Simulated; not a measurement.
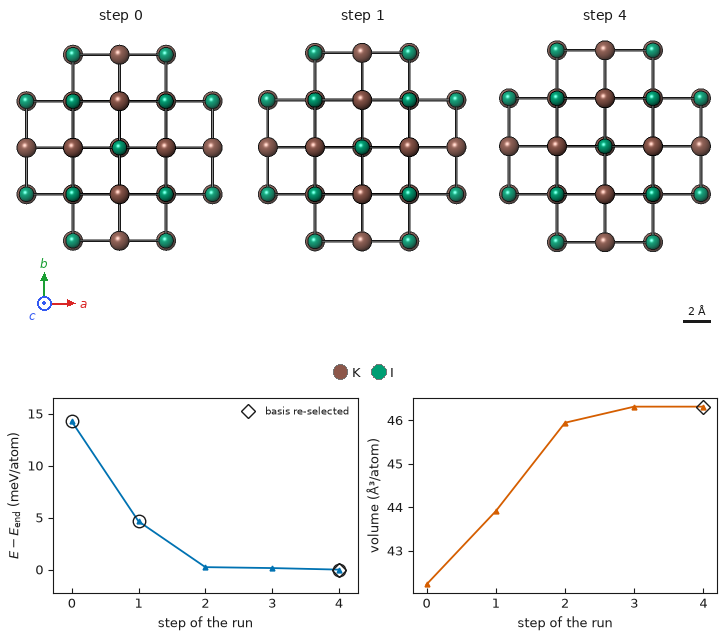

Frames of a relaxation of a crystal of KI (built on the rocksalt type), marked on the history of the run. A ball-and-stick model of the conventional cell (4 times the calculation's cell), seen along the c axis. Lengths and directions refer to the drawn axes.

All numbers below come from DFT, PBE, plane waves, PAW. Settings: plane-wave cutoff 420 eV; k-point mesh 6 × 6 × 6; occupations fermi dirac; smearing width 0.02 eV; no spin polarisation; cell and atoms relaxed; force threshold 0.005 eV/Å.

> Describe the path.

The atoms keep their places relative to the cell (all moves are under 0.005 Å). Cell: a = b = c 6.964 → 7.182 Å (+3.1 %). Volume +9.7 %. Some distances before and after: I–K 3.482 → 3.591 Å. The space group stays Fm-3m (No. 225). Over 3 accepted moves (4 points after the start) the energy falls by 14.3 meV per atom. All forces vanish by symmetry, so only the cell relaxes. The pressure goes from 1.22 to 0.00 GPa. The SCF was repeated once at an unchanged geometry on a basis and grid sized afresh for the cell, which shifted the energy by 0.1 meV per atom at most. The run took 4.5 s on 2 threads of Arm Neoverse V1 (shared host), peak memory 0.35 GiB. Energy changes below include the shifts from bases selected anew. From step 0 to 1: volume +4.0 %, energy −9.6 meV per atom. From step 1 to 4: volume +5.5 %, energy −4.6 meV per atom.

| step | E − E(0), meV/atom | pressure, GPa | volume, Å³/atom | note |
| --- | --- | --- | --- | --- |
| 0 | 0.00 | 1.22 | 42.224 |  |
| 1 | -9.61 | 0.64 | 43.909 |  |
| 2 | -14.02 | 0.09 | 45.943 |  |
| 3 | -14.11 | 0.00 | 46.313 |  |
| 4 | -14.26 | 0.00 | 46.313 | same geometry, new basis |
